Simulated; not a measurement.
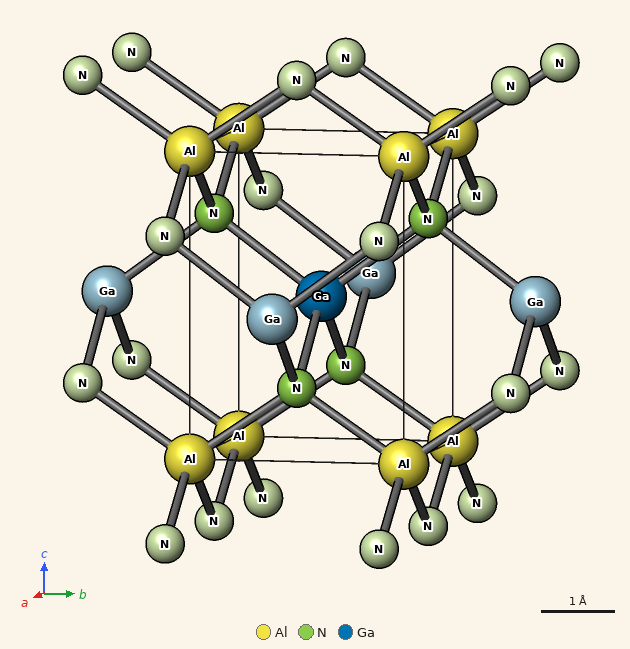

The image is a ball-and-stick drawing of a crystal, viewed slightly off an axis. The parallelepiped is the conventional unit cell. Bonds that leave the box are completed with the atoms at their other ends, in fainter colours.

AlGaN$_{2}$, space group P-4m2 (No. 115), a = 3.026 Å, b = 3.026 Å, c = 4.264 Å, α = 90.00°, β = 90.00°, γ = 90.00°. Starting structure: a structure type filled with these elements by a generator (whether the compound takes this form wasn't checked). The cell was then strained or its atoms displaced on purpose. It went into a calculation with the program.

This one geometry was computed with an electronic-structure code (DFT, plane waves, PAW) at three levels of theory: r2SCAN, HSE06 and PBE. It was relaxed with r2SCAN and then strained.

Question: Which level gives the highest pressure at this volume, and what does that say about its equilibrium volume?

Answer: Highest: PBE (33.4 GPa), which points to the largest equilibrium volume. Lowest, with the smallest volume: r2SCAN (27.9 GPa) and HSE06 (27.6 GPa). Levels within 0.5 GPa of each other can't be told apart.

Question: How does the band gap change with the level of theory?

Answer: PBE: a gap of 3.37 eV, indirect; r2SCAN: a gap of 3.90 eV, indirect; HSE06: a gap of 4.57 eV, indirect.

Question: Collect the results in a table.

Answer:
| level | cutoff (eV) | k-mesh of the run's cell | gap (eV) | pressure (GPa) |
| --- | --- | --- | --- | --- |
| r2SCAN | 500 | 8×8×6 | 3.90 | 27.9 |
| HSE06 | 420 | 6×6×4 | 4.57 | 27.6 |
| PBE | 420 | 8×8×6 | 3.37 | 33.4 |

Gaps are taken on the k-mesh or band path of each run.

Wall-clock times with 4 atoms in the input: PBE single point, 1.7 s; r2SCAN single point, 3.8 s; HSE06 single point, 32 s. They ran on 4 threads (processor not recorded). This isn't a like-for-like benchmark. The program was a development build.
